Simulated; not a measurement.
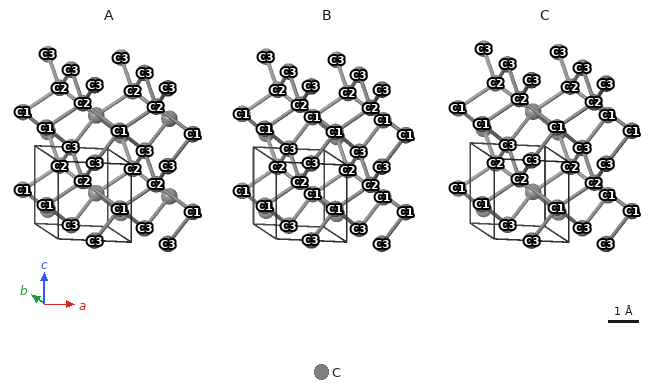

3 geometries from one relaxation of crystalline C (a generated structure, set up in P6_422) (coarse preliminary run), in shuffled order. A ball-and-stick model of the cell of the calculation, repeated 2 × 2 × 2 with one cell outlined, seen slightly off an axis.

All numbers below come from an electronic-structure code, DFT PBE, scalar-relativistic, plane waves, PAW. Set-up: plane-wave cutoff 420 eV; k-point mesh 12 × 12 × 6; occupations gaussian; smearing width 0.1 eV; no spin polarisation; cell and atoms relaxed; force threshold 0.04 eV/Å; at most 70 steps.

**Order the frames from highest to lowest energy.**

B, A, C. They are steps 0, 1, 7, at +0.632 eV per cell of the calculation, +0.146 eV per cell of the calculation relative to the last. The energy falls by 0.632 eV per cell of the calculation in 5 accepted moves (7 points after the start). All forces vanish by symmetry, so only the cell relaxes. Pressure: 92.50 GPa at the start and 0.14 GPa at the end. At 2 points the geometry stayed and the basis and grid were re-selected for the new cell (energy shift of 31.8 meV per cell of the calculation at most each time). The atoms keep their places relative to the cell (all moves are under 0.005 Å). The drawn cell changes as follows: a = b 2.455 → 2.605 Å (+6.1 %), c 2.689 → 2.800 Å (+4.1 %); the volume changes by +17.2 %. Among the contacts that change: C1–C2 1.520 → 1.602 Å. The space group stays P6_422 (No. 181). The run took 11 s on 1 thread of Intel(R) Xeon(R) Platinum 8488C (Sapphire Rapids), on a shared host, peak memory 0.31 GiB.
